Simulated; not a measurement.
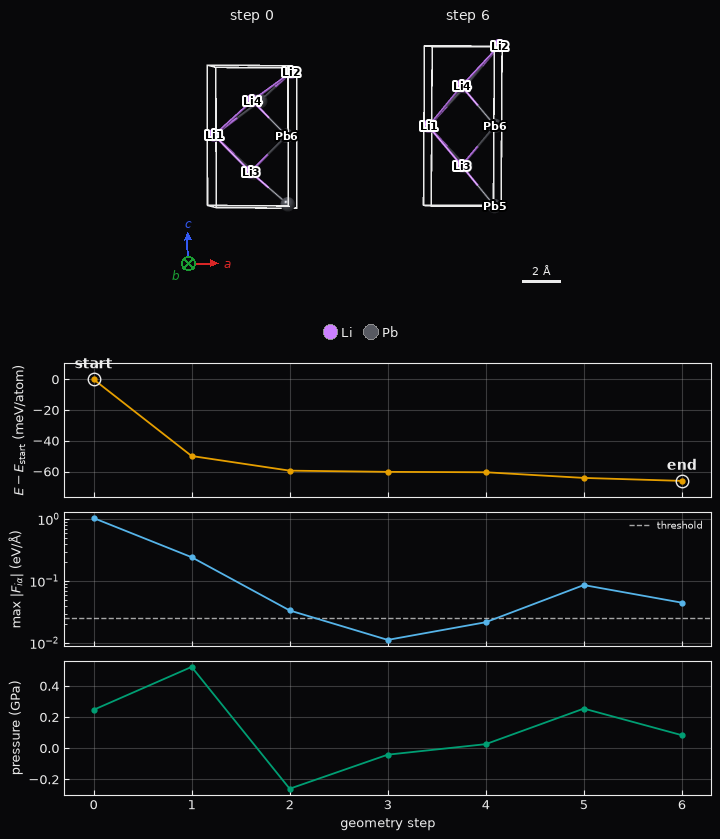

First and last geometry of a relaxation of crystalline LiPb (a generated structure, set up in P1) (coarse preliminary run), with the history of the run. Style: ball-and-stick. Shown: the cell of the calculation, from a free direction.

The calculation used DFT PBE, scalar-relativistic, plane waves, PAW. (plane-wave cutoff 420 eV; k-point mesh 6 × 4 × 4; occupations gaussian; smearing width 0.2 eV; no spin polarisation; cell and atoms relaxed; force threshold 0.025 eV/Å; at most 60 steps)

Did the run converge, and what did it change?

The run was cut off at its time limit before it had confirmed the relaxation, so the last structure need not be the relaxed one. The atom that moves furthest relative to the cell is a Li atom (0.38 Å along [2 0 3]). Largest moves by element: Li 0.38 Å, Pb 0.29 Å. The volume changes by −0.8 %, with a 4.362 → 3.781 Å (−13.3 %), b 5.884 → 5.922 Å (+0.6 %), c 7.564 → 8.600 Å (+13.7 %), α 91.3° → 89.6°, β 90.6° → 89.9°, γ 89.3° → 90.3°. Near-neighbour distances that change, for instance: Li–Pb 2.709 → 3.202 Å, Li–Li 2.948 → 3.361 Å, Li–Pb 2.620 → 2.957 Å, Pb–Pb 3.642 → 3.313 Å. Among the angles between lasting bonds that change: Pb–Li–Pb 92.1° → 73.1°, Pb–Li–Pb 69.1° → 86.7°, Pb–Li–Pb 70.2° → 86.8°. The space group stays P1 (No. 1). Over 6 geometry steps the energy falls by 66.1 meV per atom. The largest force component goes from 1 to 0.045 eV/Å. Pressure: 0.25 GPa at the start and 0.08 GPa at the end.

```tsv
step	E − E(0), meV/atom	largest force component, eV/Å	pressure, GPa	volume, Å³/atom
0	0.00	1.0418	0.25	24.256
1	-49.88	0.2431	0.52	23.964
2	-59.41	0.0336	-0.26	24.458
3	-60.20	0.0112	-0.04	24.178
4	-60.46	0.0217	0.03	24.134
5	-64.15	0.0863	0.25	23.865
6	-66.09	0.0449	0.08	24.071
```

Time and hardware: the PBE cell relaxation behind this (8 atoms in its input) was stopped at its time limit after 4.7 min of wall time on one thread of Arm Neoverse V2, with a peak memory of 0.57 GiB. Launch command: `dft run input.yaml --threads 1 --pin off --max-ram 2048MiB --backend cpu --events-out ev --progress --plain --runs-dir out`. The host was shared, so the time is rough. The program was a development build.
